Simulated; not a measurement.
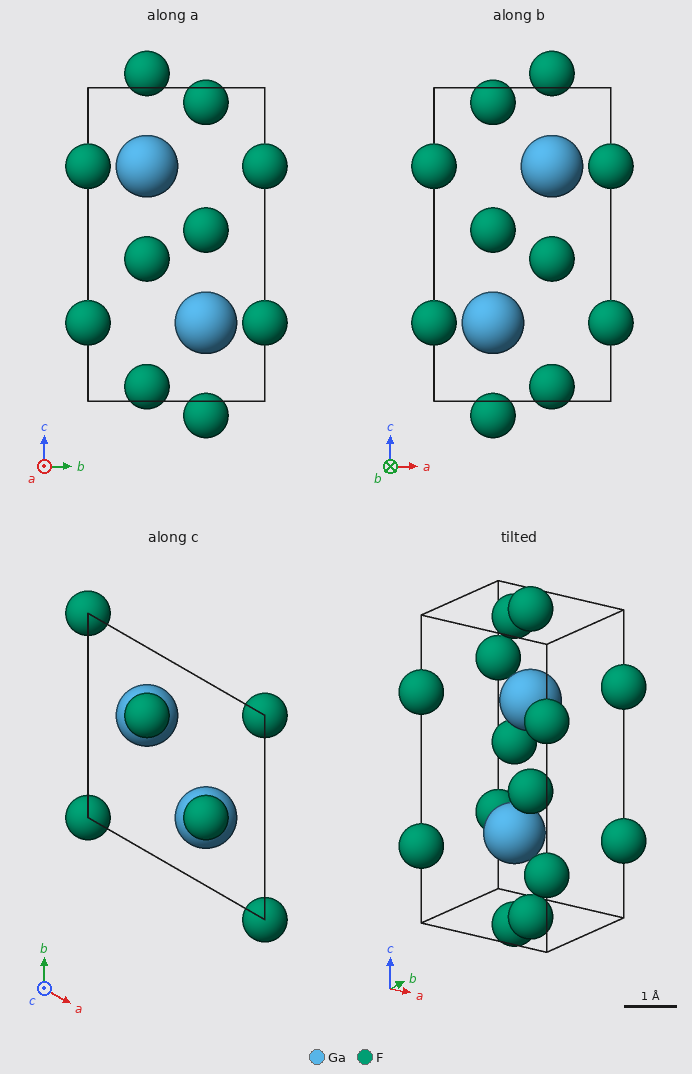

Figure: spheres-only view along the a axis, along the b axis, along the c axis and slightly off an axis. The conventional unit cell is drawn as a box.

Lattice parameters: a = 3.957 Å, b = 3.957 Å, c = 6.065 Å, α = 90.00°, β = 90.00°, γ = 120.00°.

Record the structure as a table of Wyckoff sites, with free fractional coordinates to two decimals.

Space group P6_3/mmc (No. 194).
| atom | site | x | y | z |
| --- | --- | --- | --- | --- |
| Ga | 2c | 0.3333 | 0.6667 | 0.25 |
| F | 2b | 0.00 | 0.00 | 0.25 |
| F | 4f | 0.3333 | 0.6667 | 0.55 |

The initial geometry was a structure type filled with these elements by a generator (whether the compound takes this form wasn't checked). It is drawn as it came out of a relaxation with DFT PBE, scalar-relativistic, plane waves, PAW.

The PBE cell relaxation behind this (8 atoms in its input) needed 22 s of wall time on one thread of Intel Xeon 6975P-C (Granite Rapids), with a peak memory of 0.51 GiB. The host was shared with other jobs. The program was a development build.
